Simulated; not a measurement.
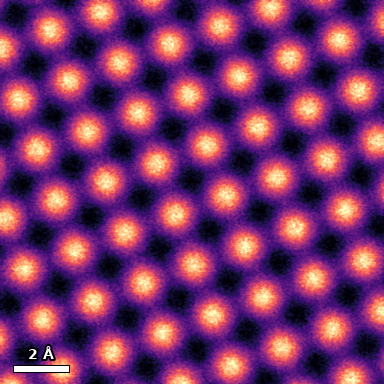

An image along [001] of one of the structures below (computed or model cells, partly hypothetical, each in its standard cell). Simulation: incoherent imaging, intensity Z^1.7 per atom, probe width 1.24 Å, thin sample. The probe carries 15 % of its weight in a tail 2.5 times as wide. Shot noise and a slight drift were added.

A. Pt
Space group Im-3m (No. 229). a = 3.111 Å, b = 3.111 Å, c = 3.111 Å, α = 90.00°, β = 90.00°, γ = 90.00°
```json
{"atom": "Pt", "site": "2a", "symmetry": "m-3m", "x": "0.0000", "y": "0.0000", "z": "0.0000"}
```

B. Pt
Space group P6_3/mmc (No. 194). a = 2.758 Å, b = 2.758 Å, c = 4.783 Å, α = 90.00°, β = 90.00°, γ = 120.00°
```json
{"atom": "Pt", "site": "2d", "symmetry": "-6m2", "x": "0.3333", "y": "0.6667", "z": "0.7500"}
```

C. Pt
Space group Fm-3m (No. 225). a = 3.920 Å, b = 3.920 Å, c = 3.920 Å, α = 90.00°, β = 90.00°, γ = 90.00°
```tsv
atom	site	symmetry	x	y	z
Pt	4a	m-3m	0.0000	0.0000	0.0000
```

D. CdTe
Space group Fm-3m (No. 225). a = 5.996 Å, b = 5.996 Å, c = 5.996 Å, α = 90.00°, β = 90.00°, γ = 90.00°
| atom | site | symmetry | x | y | z |
| --- | --- | --- | --- | --- | --- |
| Cd | 4b | m-3m | 0.5000 | 0.0000 | 0.0000 |
| Te | 4a | m-3m | 0.0000 | 0.0000 | 0.0000 |

Question: Which structure was imaged?

Answer: C, Pt. Along [001] the projected cells are A 2.20 × 2.20 Å, 90°; B 2.76 × 2.76 Å, 120°; C 1.96 × 1.96 Å, 90°; D 3.00 × 3.00 Å, 90°. The image repeats as C does.

Structure C: the input geometry of a calculation.

Timing: 4 timed runs behind this took 0.44 to 28 s of wall time each, on 2 to 4 threads (processor not recorded). The program was a development build.
